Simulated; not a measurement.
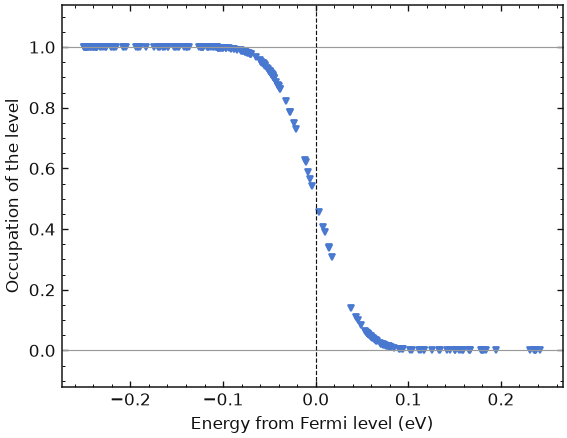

Occupations of the one-electron levels of the k mesh against their energy, from a run on SmZn, space group P4/mmm, 4 atoms in the cell, with the program.

Which smearing scheme was used (Fermi-Dirac, Gaussian, Methfessel-Paxton or cold), and about what width?

Gaussian smearing with a width of 0.05 eV. The occupations stay between 0 and 1 and die off fast, as an error function; the slope at the Fermi level is 1/(√π × width).

The run behind this (4 atoms in its input) took 88 s of wall time on 2 threads of Arm Neoverse V1, with a peak memory of 0.69 GiB. The host was shared, and the program was a development build.
